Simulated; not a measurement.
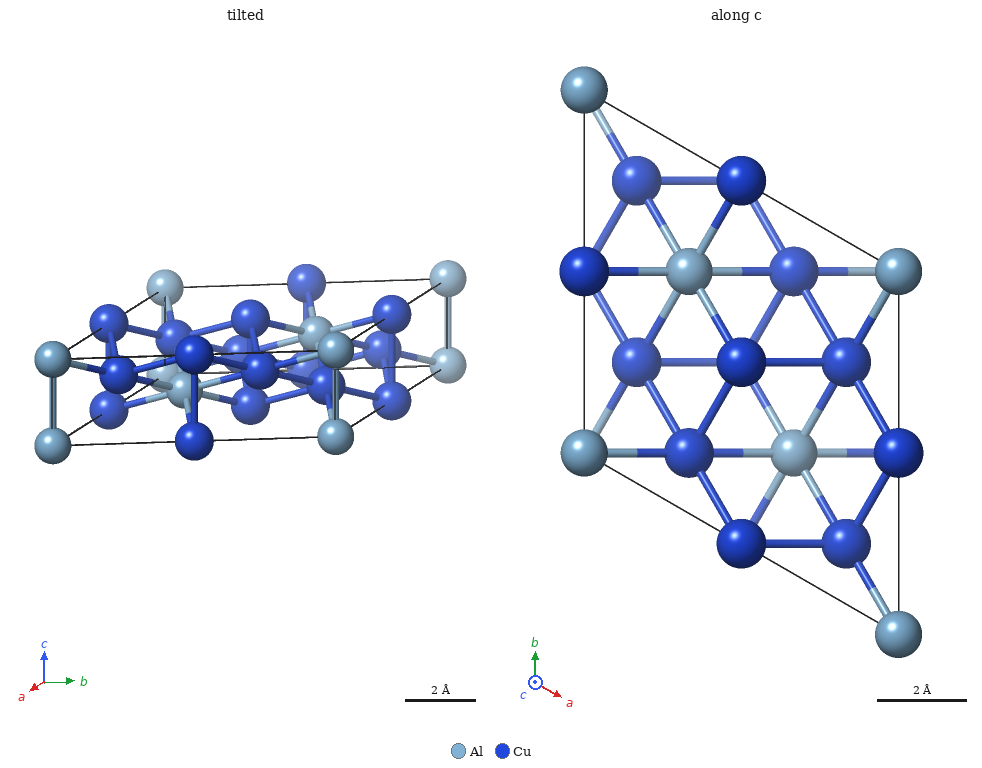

This ball-and-stick model is shown slightly off an axis and along the c axis. Lines trace the edges of the conventional unit cell. Cell: a = 8.23 Å, b = 8.23 Å, c = 2.60 Å, α = 90.00°, β = 90.00°, γ = 120.00°.

Provenance: a structure type filled with these elements by a generator (whether the compound takes this form wasn't checked). Earlier steps of the study may have refined or changed the cell and positions. The program was used for an electronic-structure calculation on it.

**What can be read from this drawing?**

Chemical formula AlCu$_{3}$. It takes space group R-3m (No. 166) on a rhombohedral (trigonal R) lattice. Content of the cell: 3 Al, 9 Cu (Z = 3). Al is coordinated by six Cu and two Al in a cubic arrangement (about 2.5 Å to Cu, 2.6 Å to Al). Cu is linked to six Cu and two Al in a cubic arrangement (about 2.5 to 2.6 Å to Cu, 2.5 Å to Al). The bonds build a three-dimensional framework.

Method used: unnamed code, DFT r2SCAN, scalar-relativistic, plane waves, PAW. It ran with 500 eV cutoff, k-points about 0.14 Å⁻¹ apart, Gaussian smearing of 0.1 eV, no spin polarisation.

**How large a gap does the method give, if there is one?**

No gap: in this calculation bands cross the Fermi level.

**Predict the Bader charges.**

Al +1.11 e; Cu -0.37 e.

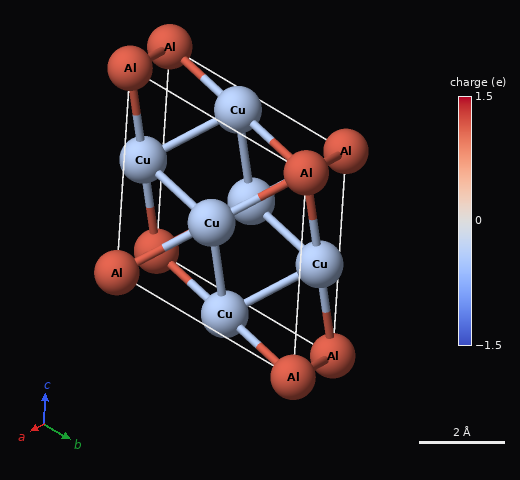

The atoms coloured by those charges. The run's cell of 4 atoms is drawn in a reduced setting, so axes and origin can differ from the first picture.

**Is the structure relaxed at this level of theory?**

No. All forces vanish to within 0.01 eV/Å. The pressure is -5.1 GPa, so the cell would contract.

Timing: the r2SCAN single point behind this (4 atoms in its input) took 6.3 min of wall time on one thread of Arm Neoverse V1, with a peak memory of 1.9 GiB. Command: `dft run input.yaml --threads 1 --pin off --max-ram 3072MiB --backend cpu --events-out ev --progress --plain --runs-dir out`. The host was shared, so the time is rough. The program was a development build.
